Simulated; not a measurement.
System: SiNi3.

```
CELL_PARAMETERS angstrom
3.44358 3.57095 3.41569
3.53654 -3.61246 -3.46714
-3.48509 3.67215 -3.47538
ATOMIC_POSITIONS crystal
Si 0.48534 0.50144 0.01561
Ni 0.50220 0.00969 0.49619
Ni 0.98806 0.49051 0.50260
Si 0.98445 0.99745 0.95334
Ni 0.74621 0.25115 0.00189
Ni 0.74605 0.74246 0.48573
Si 0.26604 0.27385 0.50716
Ni 0.24500 0.75526 0.00601
Ni 0.78462 0.98094 0.23385
Ni 0.75044 0.52175 0.78740
Ni 0.25307 0.00890 0.74524
Ni 0.24366 0.48556 0.24662
Ni 0.48950 0.74747 0.74609
Ni 0.48857 0.24031 0.24797
Si 0.02351 0.72755 0.27134
Ni 0.00674 0.25645 0.74381
```

Space group P1; a generated structure, not necessarily the stable one; computed without spin polarisation.

All numbers below come from an electronic-structure code, DFT PBE, scalar-relativistic, plane waves, PAW.

What will maps of the valence pseudo-density and electron localisation function show?

Si–Ni (2.30 Å): ρ at the midpoint is about 0.47 e/Å³; the ELF peaks at about 0.65 in the valence shell of Si, 0.9 Å from its nucleus, and is about 0.45 at the midpoint.
Ni–Ni (2.43 Å): ρ at the midpoint is about 0.36 e/Å³; the ELF is about 0.25 at the midpoint: no localised pair shows between them.
Si–Ni (2.33 Å): ρ at the midpoint is about 0.45 e/Å³; the ELF peaks at about 0.65 in the valence shell of Si, 0.9 Å from its nucleus, and is about 0.45 at the midpoint.
Si–Ni (2.40 Å): ρ at the midpoint is about 0.41 e/Å³; the ELF peaks at about 0.65 in the valence shell of Si, 0.9 Å from its nucleus, and is about 0.45 at the midpoint.

Does the calculation give a band gap?

It has no gap at the Fermi level at this level of theory.

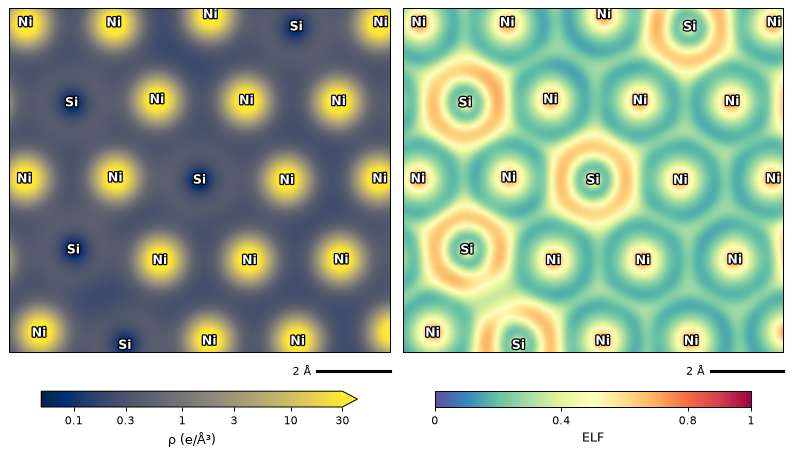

Computed valence pseudo-density and electron localisation function on the (111) plane of the conventional cell, in this order. 

The density is the valence pseudo-density of a PAW calculation; it isn't the true density close to the nuclei.

Run time: the PBE single point behind this (16 atoms in its input) took 3.9 min (wall time) on 4 threads of Arm Neoverse V1, with a peak memory of 2.8 GiB. The command was `dft run input.yaml --threads 4 --pin off --max-ram 9216MiB --backend cpu --events-out ev --progress --plain --runs-dir out`. The host was shared with other jobs. The program was a development build.
